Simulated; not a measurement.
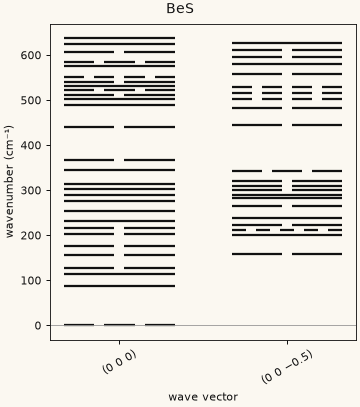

**Figure.** Phonon frequencies at several wave vectors (in fractions of the reciprocal vectors of the given cell) for BeS, space group Pbam (No. 55) (cell built by us, not taken from a database). Imaginary frequencies are drawn as negative.

No frequency is imaginary, so the structure is stable to these displacements at the wave vectors computed. The highest mode among the wave vectors computed lies at 637.1 cm⁻¹, at (0 0 0) (at the zone centre itself the field of polar modes is left out).

Calculation: harmonic phonon frequencies at the irreducible points of a q mesh with atoms at rest in the given cell, q in fractions of the reciprocal cell vectors, no long-range term at q = 0, imaginary frequencies are negative, the first points where there are many; plane waves with PAW datasets. Level: PBE, no spin polarisation.

| setting | value |
| --- | --- |
| wave cutoff | 420 eV |
| k mesh | 4×2×8 |
| occupations | fixed |
| pressure | 0 GPa |
| phonon method | linear response |
| q mesh | 1×1×2 |

Starting cell:
```
CELL_PARAMETERS angstrom
5.73182 0.00000 0.00000
0.00000 11.95847 0.00000
0.00000 0.00000 3.45422
ATOMIC_POSITIONS crystal
Be 0.83686 0.66688 0.00000
Be 0.33686 0.83312 0.00000
Be 0.83893 0.91153 0.50000
Be 0.33893 0.58847 0.50000
Be 0.16314 0.33312 0.00000
Be 0.66314 0.16688 0.00000
Be 0.16107 0.08847 0.50000
Be 0.66107 0.41153 0.50000
S 0.70826 0.83337 0.00000
S 0.20826 0.66663 0.00000
S 0.71012 0.58776 0.50000
S 0.21012 0.91224 0.50000
S 0.29174 0.16663 0.00000
S 0.79174 0.33337 0.00000
S 0.28988 0.41224 0.50000
S 0.78988 0.08776 0.50000
```

Keep in mind: response not fully shown to be converged on the k mesh.

Input file:
```
crystal:
  lattice:
    - [5.7318193941, 0.0, 0.0]
    - [0.0, 11.9584739779, 0.0]
    - [0.0, 0.0, 3.4542154042]
  atoms:
    - { symbol: Be, position: [0.8368599325, 0.666875255, 0.0] }
    - { symbol: Be, position: [0.3368599325, 0.833124745, 0.0] }
    - { symbol: Be, position: [0.838933921, 0.911530485, 0.5] }
    - { symbol: Be, position: [0.338933921, 0.588469515, 0.5] }
    - { symbol: Be, position: [0.1631400675, 0.333124745, 0.0] }
    - { symbol: Be, position: [0.6631400675, 0.166875255, 0.0] }
    - { symbol: Be, position: [0.161066079, 0.088469515, 0.5] }
    - { symbol: Be, position: [0.661066079, 0.411530485, 0.5] }
    - { symbol: S, position: [0.7082587176, 0.8333744041, 0.0] }
    - { symbol: S, position: [0.2082587176, 0.6666255959, 0.0] }
    - { symbol: S, position: [0.7101212223, 0.5877578952, 0.5] }
    - { symbol: S, position: [0.2101212223, 0.9122421048, 0.5] }
    - { symbol: S, position: [0.2917412824, 0.1666255959, 0.0] }
    - { symbol: S, position: [0.7917412824, 0.3333744041, 0.0] }
    - { symbol: S, position: [0.2898787777, 0.4122421048, 0.5] }
    - { symbol: S, position: [0.7898787777, 0.0877578952, 0.5] }
basis:
  ecutwfc: 420
kpoints:
  mp_grid: { grid: [4, 2, 8] }
hamiltonian:
  xc: pbe
scf:
  occupations: { method: fixed }
output:
  eigenvalues: true
phonons:
  method: dfpt
  dielectric: true
  rigid_motions: translations
  qmesh: [1, 1, 2]
  temperatures: { t_max: 1000, t_step: 100 }
  qpath:
    path:
      - [[0.0, 0.0, 0.0], [0.5, 0.0, 0.0], [0.5, 0.5, 0.0], [0.0, 0.5, 0.0], [0.0, 0.0, 0.0], [0.0, 0.0, 0.5], [0.5, 0.0, 0.5], [0.5, 0.5, 0.5], [0.0, 0.5, 0.5], [0.0, 0.0, 0.5]]
      - [[0.5, 0.0, 0.0], [0.5, 0.0, 0.5]]
      - [[0.0, 0.5, 0.0], [0.0, 0.5, 0.5]]
      - [[0.5, 0.5, 0.0], [0.5, 0.5, 0.5]]
    npoints: 8
```

Run as:
```bash
dft run input.yaml --threads 1 --pin off --max-ram 2560MiB --backend cpu --events-out ev --progress --plain --runs-dir out
```

Run time: the PBE phonon run behind this took 13 min of wall time on one thread of Intel Xeon 6975P-C (Granite Rapids), with a peak memory of 2.2 GiB. The host was shared, so the time is rough. The program was a development build.
